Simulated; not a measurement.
```yaml
crystal:
  lattice:
    - [2.60648, 0.00000, 0.00000]
    - [-1.30324, 2.25728, 0.00000]
    - [0.00000, 0.00000, 5.02097]
  atoms:
    - { symbol: Co, position: [0.00000, 0.00000, 0.00000] }
    - { symbol: Pd, position: [0.00000, 0.00000, 0.50000] }
```

Space group P6/mmm; a structure generated by program, which may or may not match a known phase; spin-polarised.

Theory: DFT PBE, scalar-relativistic, plane waves, PAW.

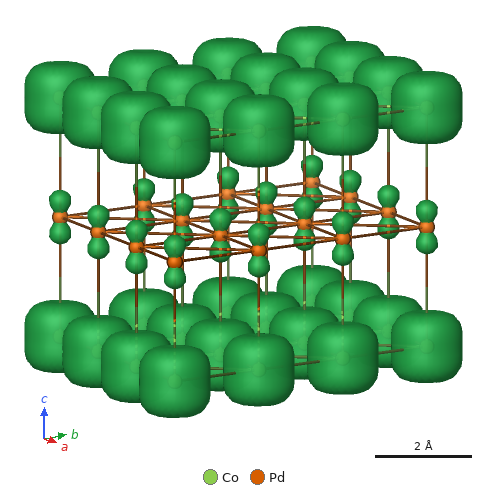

CoPd. Isosurface of the magnetisation density (up minus down) at +0.15 e/Å³ (green), seen slightly off an axis. Sticks mark near contacts.

Core electrons are frozen (PAW), and the valence fields are smoothed inside the atomic spheres.

Q: Which atoms carry the moments, and with what signs?

A: The largest spin moments sit on Co: +2.0 μB in one cell of 2 atoms, with smaller moments on other sites: Pd (up to +0.20 μB): parallel moments (a ferromagnetic arrangement) in this solution. The cell of the calculation (2 atoms) carries 2.2 μB of net spin moment.

Run time: the PBE cell relaxation behind this (2 atoms in its input) took 6.9 min of wall time on one thread of Intel Xeon at 2.5 GHz (Skylake/Cascade Lake), with a peak memory of 0.74 GiB. The host was shared, and the program was a development build.
